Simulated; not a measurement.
C (Fm-3m, No. 225): the input geometry of an electronic-structure calculation (not necessarily at equilibrium); the starting structure was generated, so it need not be a known form of this composition.

```cif
data_structure
_symmetry_space_group_name_H-M 'Fm-3m'
_symmetry_Int_Tables_number 225
_cell_length_a 3.0165
_cell_length_b 3.0165
_cell_length_c 3.0165
_cell_angle_alpha 90.000
_cell_angle_beta 90.000
_cell_angle_gamma 90.000
_cell_volume 27.45
loop_
_atom_site_label
_atom_site_type_symbol
_atom_site_symmetry_multiplicity
_atom_site_Wyckoff_symbol
_atom_site_fract_x
_atom_site_fract_y
_atom_site_fract_z
_atom_site_occupancy
C1 C 4 a 0.00000 0.00000 0.00000 1
```

### What will a map of the projected electrostatic potential along [111] show? Computed as the sum of neutral-atom potentials (tabulated electron scattering factors, B = 0.5 Å²) projected along the beam and smoothed by 0.25 Å; brighter is more positive.

The columns repeat on a hexagonal net with a repeat of 1.23 Å (plane group p6mm). All columns are alike (C). The shortest distance between visible columns is 1.23 Å in projection. Along the beam the structure repeats every 5.22 Å (by the cell; the image doesn't show it).

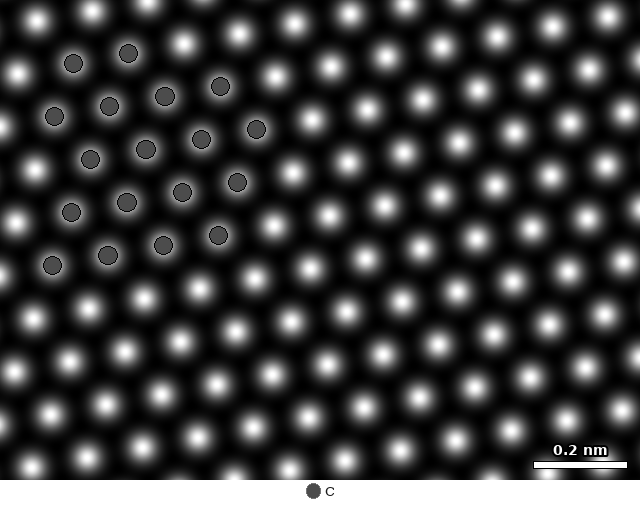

The simulated image, with the columns of the model marked in one corner.

### What mean inner potential do neutral atoms give for this crystal?

About 18 V (the sum of the forward scattering factors over the cell volume; bonding usually lowers the true value).

The run behind this took 1.6 s of wall time on 2 threads of Arm Neoverse N1. The host was shared with other jobs. The program was a development build.
